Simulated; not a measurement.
System: Na, space group Pm-3m (No. 221).

Starting cell:
```
CELL_PARAMETERS angstrom
3.41443 0.00000 0.00000
0.00000 3.41443 0.00000
0.00000 0.00000 3.41443
ATOMIC_POSITIONS crystal
Na 0.00000 0.00000 0.00000
```

Method: plane-wave DFT, scalar-relativistic PAW made under PBE with cores redone for the functional, no dispersion; the given relaxed cell is scaled uniformly, energy at zero smearing counts from the unscaled cell, pressure at the given Fermi-Dirac smearing is positive in compression. Level: PBE, no spin polarisation.

- wave cutoff: 420 eV
- smearing width: 0.1 eV
- k mesh: 10×10×10

V(given) is 39.81 Å³/atom.

What does the calculation give for the energy change per atom against V/V(given)? The V/V(given) takes the values 0.88, 0.92, 0.96, 1.00, 1.04, 1.08, 1.12.

A third-order Birch–Murnaghan fit gives V0 = 39.62 Å³/atom, B0 = 6.18 GPa and B′ = 3.7. The energy change per atom is 12.41 meV at V/V(given) 0.88 and 9.94 meV at 1.12; the lowest computed point is at V/V(given) 1.00 (0.00 meV), in a single well.

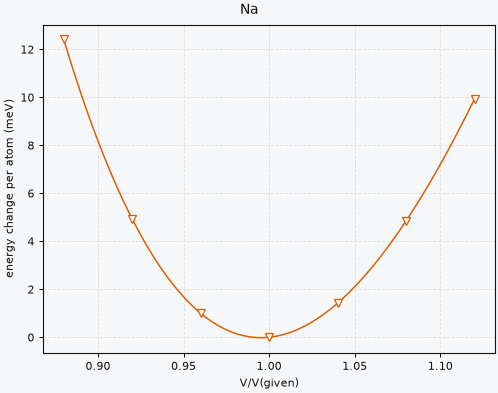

Run times: 7 timed runs behind this (PBE equation of state) took 0.98 to 2.5 s of wall time each (median 1.5 s), on one thread of Intel Xeon Platinum 8259CL (Skylake/Cascade Lake). The hosts were shared with other jobs. The program was a development build.
